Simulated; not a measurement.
## Geometry relaxation of GaSb (part 2 of 2)

The same run, continued: GaSb (P4mm, 4 atoms in the cell); DFT PBE, scalar-relativistic, plane waves, PAW, no spin polarisation; cutoff 420 eV, 4×4×4 k-mesh, Gaussian smearing of 0.1 eV. The structure was made by a generator, so it may or may not be a known phase.

Geometry of the input (Å; fractional positions):
```
5.0065  0.0000  0.0000
0.0000  5.0065  0.0000
0.0000  0.0000  4.4087
Ga 0.5000  0.0000  0.9987
Ga 0.0000  0.5000  0.9987
Sb 0.0000  0.0000  0.4382
Sb 0.5000  0.5000  0.2644
```

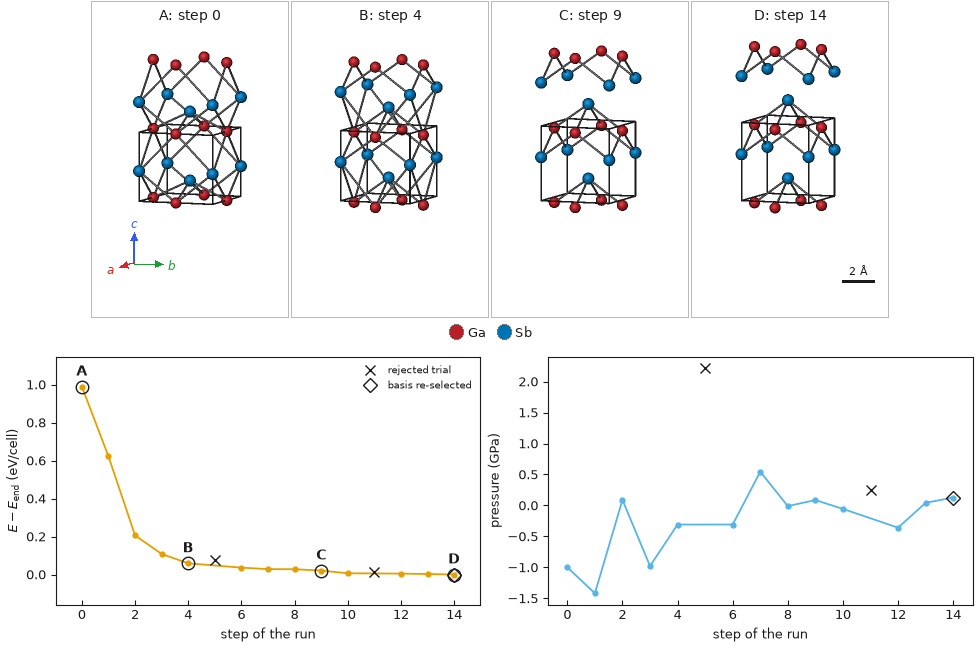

**Figure 1.** Frames of the relaxation (ball-and-stick view of the cell of the calculation, repeated 1 × 1 × 2, seen slightly off an axis) above the curves, on which the letters mark them (the first geometry is step 0 here and step 1 in the log).

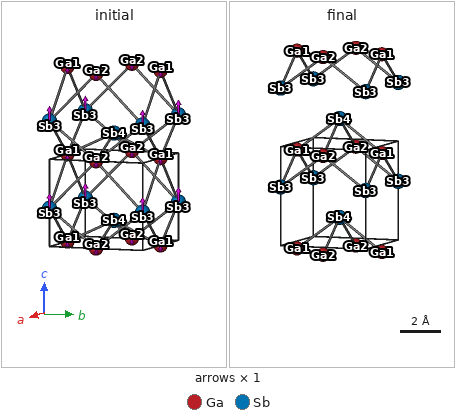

**Figure 2.** Before (left) and after (right) the relaxation, at one scale (ball-and-stick view of the cell of the calculation, repeated 1 × 1 × 2, seen slightly off an axis). The pink arrows give the displacements (without the part carried along by the change of the cell), at true length. After 13 geometry steps the energy has fallen by 0.987 eV per cell of the calculation. Largest force component: 0.97 eV/Å at the start, 0.014 eV/Å at the end. The pressure goes from −1.00 to 0.13 GPa. The line search rejected the trial steps at points 5, 11 (counted from 0) and went back. The largest move relative to the cell is that of Sb3, 0.77 Å. Largest moves by element: Sb 0.77 Å, Ga 0.37 Å. Cell: a = b 5.007 → 4.567 Å (−8.8 %), c 4.409 → 4.993 Å (+13.3 %). Volume −5.8 %. Among the contacts that change: Ga1–Sb3 3.166 → 4.043 Å, Ga1–Sb4 2.764 → 2.821 Å. Among the angles that change: Sb4–Ga1–Sb4 129.8° → 108.1°, Ga1–Sb4–Ga1 129.8° → 108.1°, Sb3–Ga1–Sb3 90.7° → 108.1°. The space group (tolerance 0.01 Å) goes from P4mm (No. 99) to P4/nmm (No. 129). A last SCF at the same geometry on a re-selected plane-wave basis shifts the energy by −2.6 meV per cell of the calculation. (Atoms are counted from 1 in the order of the input.)

```
basis re-selected at this cell: Δ(F+E_penalty+E_count) = -2.555e-3 eV, ΔP = +0.085 GPa vs the last step (what re-selecting the basis moved, of the pressure what is left beyond the Pulay correction that the steps carried, after the strain that the cell walked since its last selection, with what the two solves' SCF thresholds leave and, on support functions, any second-order correction that the steps lacked; it is no measure of the basis error at this ecutwfc). The dense FFT grid was sized anew with the basis: this SCF ran on 32×32×36 points, the steps before it on 36×36×30, so part of this shift can come from that change (see relax.cell in the input reference). This SCF's stress stands 3.20e-1 GPa from its target on what of the cell is left free (relax.cell.stress_tol is 4.00e-1 GPa) and its largest allowed force component is 1.39e-2 eV/Å (relax.f_tol is 4.00e-2 eV/Å): within both
SCF converged after 6 iterations
Free energy (F): -20534.969622 eV
Harris-Foulkes:  -20534.969622 eV  (|F-HF|=1.39e-8)
Internal energy: -20534.960900 eV  (E = F + TS)
E sigma→0 (E₀):  -20534.965261 eV
Entropy (-TS):   -0.008722 eV (-2.181 meV/atom)
Fermi energy:    8.691419 eV
--- Per-component energies (eV) ---
  E_band       = -453.646144
  E_kinetic    = 642.140756
  E_local      = -7186.870092  (includes V_loc(G=0)·N_el)
  E_nonlocal   = 1569.887317
  E_hartree    = 3315.804253
  E_xc         = -414.524060
  E_vxc        = -307.345589  (∫ρ·V_xc dr)
  E_paw        = -13123.430044  (= ΣΔE_a)
  E_vpaw       = -1803.067922  (= ΣTr[D̂ρ^β])
  E_aug_tail   = -0.000249  (compensation charges beyond the density's cutoff)
  E_ewald      = -5337.968782
  E_smearing   = -0.008722  (= −TS)
  E_closure    = 0.000000  (closes the sum)
  Σ components = -20534.969622   (vs F -20534.969622, Δ=0.00e0)
--- Forces (eV/Å), atoms counted from 1 ---
  atom   1  Ga     0.00000000     0.00000000     0.00063295
  atom   2  Ga    -0.00000000    -0.00000000     0.00063295
  atom   3  Sb     0.00000000     0.00000000    -0.01393857
  atom   4  Sb    -0.00000000     0.00000000     0.01267309
  max |Σ_I F_I| component: 4.26e-7 eV/Å
--- Stress (GPa, compression-positive) ---
        0.031565      -0.000000       0.000000
       -0.000000       0.031565      -0.000000
        0.000000      -0.000000       0.319881
  P = ⅓ Tr σ = 0.1277 GPa (1.277 kbar)
--- Band table (eV; the first three rows and the last of 18) ---
  k-point 0: bands = ["-19.9606", "-19.9561", "-19.9561", "-19.9559", "-19.9473", "-19.9447", "-19.9437", "-19.9437", "-19.9389", "-19.9297", "-6.1188", "-6.1036", "-6.0448", "-6.0448", "-6.0443", "-5.9954", "-5.9954", "-5.9747", "-5.9667", "-5.9124", "-2.7007", "0.7219", "3.9135", "5.5322", "5.5322", "5.5759", "7.8936", "9.5996", "9.5996", "10.5419", "11.2046", "11.8641", "12.1679", "12.1679"]
  k-point 1: bands = ["-19.9602", "-19.9555", "-19.9554", "-19.9554", "-19.9477", "-19.9445", "-19.9445", "-19.9443", "-19.9388", "-19.9300", "-6.1192", "-6.1036", "-6.0465", "-6.0465", "-6.0430", "-5.9958", "-5.9958", "-5.9747", "-5.9655", "-5.9124", "-2.3784", "-0.0924", "4.3008", "5.6949", "5.8914", "5.8914", "8.0895", "8.5874", "8.5874", "9.8975", "10.8234", "12.7216", "12.7216", "12.8550"]
  k-point 2: bands = ["-19.9598", "-19.9551", "-19.9547", "-19.9547", "-19.9481", "-19.9454", "-19.9454", "-19.9438", "-19.9386", "-19.9304", "-6.1196", "-6.1036", "-6.0482", "-6.0482", "-6.0418", "-5.9962", "-5.9962", "-5.9747", "-5.9643", "-5.9124", "-1.6197", "-1.2317", "4.6843", "5.8309", "6.6568", "6.6568", "7.3571", "7.3571", "7.4571", "10.1235", "11.5763", "13.0010", "13.9151", "13.9151"]
  k-point 17: bands = ["-19.9559", "-19.9559", "-19.9505", "-19.9503", "-19.9455", "-19.9455", "-19.9444", "-19.9443", "-19.9394", "-19.9393", "-6.0856", "-6.0856", "-6.0604", "-6.0604", "-6.0193", "-6.0193", "-5.9873", "-5.9873", "-5.9557", "-5.9557", "-0.0374", "-0.0370", "2.7006", "2.7006", "4.8801", "4.8801", "5.3223", "5.3225", "13.7734", "13.7734", "14.3954", "14.3960", "15.5925", "15.5925"]
--- Relaxed structure (14 steps of the walk, 12 accepted, 1 SCFs on fresh bases) ---
  F+E_penalty+E_count = -20534.96962238 eV   max|allowed force component| = 1.394e-2 eV/Å   (the final SCF, on the basis selected at the relaxed cell)
  cell:  # Å, volume = 104.1290 Å³
    - [4.566731011988394, 1.3512656687500927e-32, 9.229408748749098e-17]
    - [1.3512656687500927e-32, 4.566731011988394, 3.7021665348283205e-32]
    - [8.127368932897956e-17, 3.260108431502315e-32, 4.9929930043304696]
  atoms:
    - { symbol: Ga, position: [0.5, -1.80801963607273e-33, 0.9249668929747557] }
    - { symbol: Ga, position: [-1.2611270420636129e-17, 0.5, 0.9249668929747557] }
    - { symbol: Sb, position: [2.6539360648784927e-17, 2.6543266997663476e-33, 0.5933042383049923] }
    - { symbol: Sb, position: [0.5, 0.5, 0.256679105745497] }
```

**Trajectory as extended XYZ (Å, eV, eV/Å), 15 frames, from step=1 to step=15**
```
4
Lattice="5.0065 0.0000 0.0000 0.0000 5.0065 0.0000 0.0000 0.0000 4.4087" Properties=species:S:1:pos:R:3:forces:R:3 step=1 energy=-20533.98006 pressure_GPa=-1.00
Ga    2.5033    0.0000    4.4029    0.0000   0.0000  -0.6727
Ga    0.0000    2.5033    4.4029    0.0000   0.0000  -0.6727
Sb    0.0000    0.0000    1.9318    0.0000   0.0000   0.3790
Sb    2.5033    2.5033    1.1656    0.0000   0.0000   0.9663
4
Lattice="4.9306 0.0000 0.0000 0.0000 4.9306 0.0000 0.0000 0.0000 4.2860" Properties=species:S:1:pos:R:3:forces:R:3 step=2 energy=-20534.34692 pressure_GPa=-1.42
Ga    2.4653    0.0000    4.1661    0.0000   0.0000  -0.6818
Ga    0.0000    2.4653    4.1661    0.0000   0.0000  -0.6818
Sb    0.0000    0.0000    1.9150    0.0000   0.0000   0.8533
Sb    2.4653    2.4653    1.3246    0.0000   0.0000   0.5104
4
Lattice="4.8106 0.0000 0.0000 0.0000 4.8106 0.0000 0.0000 0.0000 4.1696" Properties=species:S:1:pos:R:3:forces:R:3 step=3 energy=-20534.76344 pressure_GPa=0.09
Ga    2.4053    0.0000    3.8752    0.0000   0.0000  -0.1221
Ga    0.0000    2.4053    3.8752    0.0000   0.0000  -0.1221
Sb    0.0000    0.0000    2.0318    0.0000   0.0000   0.4654
Sb    2.4053    2.4053    1.4753    0.0000   0.0000  -0.2214
4
Lattice="4.7802 0.0000 0.0000 0.0000 4.7802 0.0000 0.0000 0.0000 4.3806" Properties=species:S:1:pos:R:3:forces:R:3 step=4 energy=-20534.86149 pressure_GPa=-0.98
Ga    2.3901    0.0000    4.0375    0.0000   0.0000   0.1006
Ga    0.0000    2.3901    4.0375    0.0000   0.0000   0.1006
Sb    0.0000    0.0000    2.3211    0.0000   0.0000   0.0778
Sb    2.3901    2.3901    1.4311    0.0000   0.0000  -0.2791
4
Lattice="4.7209 0.0000 0.0000 0.0000 4.7209 0.0000 0.0000 0.0000 4.4857" Properties=species:S:1:pos:R:3:forces:R:3 step=5 energy=-20534.91070 pressure_GPa=-0.31
Ga    2.3604    0.0000    4.1513    0.0000   0.0000  -0.0185
Ga    0.0000    2.3604    4.1513    0.0000   0.0000  -0.0185
Sb    0.0000    0.0000    2.4765    0.0000   0.0000   0.1655
Sb    2.3604    2.3604    1.3317    0.0000   0.0000  -0.1286
4
Lattice="4.6455 0.0000 0.0000 0.0000 4.6455 0.0000 0.0000 0.0000 4.6248" Properties=species:S:1:pos:R:3:forces:R:3 step=6 energy=-20534.89226 pressure_GPa=2.22 accepted=F
Ga    2.3228    0.0000    4.2732    0.0000   0.0000   0.0474
Ga    0.0000    2.3228    4.2732    0.0000   0.0000   0.0474
Sb    0.0000    0.0000    2.7564    0.0000   0.0000  -0.4773
Sb    2.3228    2.3228    1.1837    0.0000   0.0000   0.3826
4
Lattice="4.7015 0.0000 0.0000 0.0000 4.7015 0.0000 0.0000 0.0000 4.5923" Properties=species:S:1:pos:R:3:forces:R:3 step=7 energy=-20534.93350 pressure_GPa=-0.31
Ga    2.3508    0.0000    4.2490    0.0000   0.0000  -0.0107
Ga    0.0000    2.3508    4.2490    0.0000   0.0000  -0.0107
Sb    0.0000    0.0000    2.6173    0.0000   0.0000   0.0772
Sb    2.3508    2.3508    1.2836    0.0000   0.0000  -0.0557
4
Lattice="4.6520 0.0000 0.0000 0.0000 4.6520 0.0000 0.0000 0.0000 4.7002" Properties=species:S:1:pos:R:3:forces:R:3 step=8 energy=-20534.94114 pressure_GPa=0.54
Ga    2.3260    0.0000    4.3420    0.0000   0.0000   0.0529
Ga    0.0000    2.3260    4.3420    0.0000   0.0000   0.0529
Sb    0.0000    0.0000    2.7533    0.0000   0.0000  -0.1639
Sb    2.3260    2.3260    1.2527    0.0000   0.0000   0.0582
4
Lattice="4.6677 0.0000 0.0000 0.0000 4.6677 0.0000 0.0000 0.0000 4.7425" Properties=species:S:1:pos:R:3:forces:R:3 step=9 energy=-20534.94192 pressure_GPa=-0.01
Ga    2.3338    0.0000    4.3925    0.0000   0.0000  -0.0540
Ga    0.0000    2.3338    4.3925    0.0000   0.0000  -0.0540
Sb    0.0000    0.0000    2.7853    0.0000   0.0000  -0.0372
Sb    2.3338    2.3338    1.2341    0.0000   0.0000   0.1452
4
Lattice="4.6374 0.0000 0.0000 0.0000 4.6374 0.0000 0.0000 0.0000 4.7705" Properties=species:S:1:pos:R:3:forces:R:3 step=10 energy=-20534.94886 pressure_GPa=0.09
Ga    2.3187    0.0000    4.4182    0.0000   0.0000  -0.0537
Ga    0.0000    2.3187    4.4182    0.0000   0.0000  -0.0537
Sb    0.0000    0.0000    2.7770    0.0000   0.0000   0.0537
Sb    2.3187    2.3187    1.2664    0.0000   0.0000   0.0536
4
Lattice="4.5964 0.0000 0.0000 0.0000 4.5964 0.0000 0.0000 0.0000 4.9076" Properties=species:S:1:pos:R:3:forces:R:3 step=11 energy=-20534.96319 pressure_GPa=-0.06
Ga    2.2982    0.0000    4.5401    0.0000   0.0000  -0.0073
Ga    0.0000    2.2982    4.5401    0.0000   0.0000  -0.0073
Sb    0.0000    0.0000    2.8901    0.0000   0.0000   0.0451
Sb    2.2982    2.2982    1.2797    0.0000   0.0000  -0.0306
4
Lattice="4.5271 0.0000 0.0000 0.0000 4.5271 0.0000 0.0000 0.0000 5.1227" Properties=species:S:1:pos:R:3:forces:R:3 step=12 energy=-20534.95401 pressure_GPa=0.25 accepted=F
Ga    2.2636    0.0000    4.7384    0.0000   0.0000  -0.0004
Ga    0.0000    2.2636    4.7384    0.0000   0.0000  -0.0004
Sb    0.0000    0.0000    3.0824    0.0000   0.0000  -0.1410
Sb    2.2636    2.2636    1.2716    0.0000   0.0000   0.1418
4
Lattice="4.5663 0.0000 0.0000 0.0000 4.5663 0.0000 0.0000 0.0000 5.0116" Properties=species:S:1:pos:R:3:forces:R:3 step=13 energy=-20534.96481 pressure_GPa=-0.36
Ga    2.2832    0.0000    4.6306    0.0000   0.0000   0.0503
Ga    0.0000    2.2832    4.6306    0.0000   0.0000   0.0503
Sb    0.0000    0.0000    2.9627    0.0000   0.0000   0.0355
Sb    2.2832    2.2832    1.3070    0.0000   0.0000  -0.1362
4
Lattice="4.5667 0.0000 0.0000 0.0000 4.5667 0.0000 0.0000 0.0000 4.9930" Properties=species:S:1:pos:R:3:forces:R:3 step=14 energy=-20534.96707 pressure_GPa=0.04
Ga    2.2834    0.0000    4.6184    0.0000   0.0000   0.0006
Ga    0.0000    2.2834    4.6184    0.0000   0.0000   0.0006
Sb    0.0000    0.0000    2.9624    0.0000   0.0000  -0.0143
Sb    2.2834    2.2834    1.2816    0.0000   0.0000   0.0131
4
Lattice="4.5667 0.0000 0.0000 0.0000 4.5667 0.0000 0.0000 0.0000 4.9930" Properties=species:S:1:pos:R:3:forces:R:3 step=15 energy=-20534.96962 pressure_GPa=0.13
Ga    2.2834    0.0000    4.6184    0.0000   0.0000   0.0006
Ga    0.0000    2.2834    4.6184    0.0000   0.0000   0.0006
Sb    0.0000    0.0000    2.9624    0.0000   0.0000  -0.0139
Sb    2.2834    2.2834    1.2816    0.0000   0.0000   0.0127
```

The PBE cell relaxation behind this (4 atoms in its input) took 2.2 min (wall time) on one thread of Intel Xeon at 2.7 GHz, with a peak memory of 0.39 GiB. The command was `dft run input.yaml --threads 1 --pin off --max-ram 2560MiB --backend cpu --events-out ev --progress --plain --runs-dir out`. The host was shared, and the program was a development build.
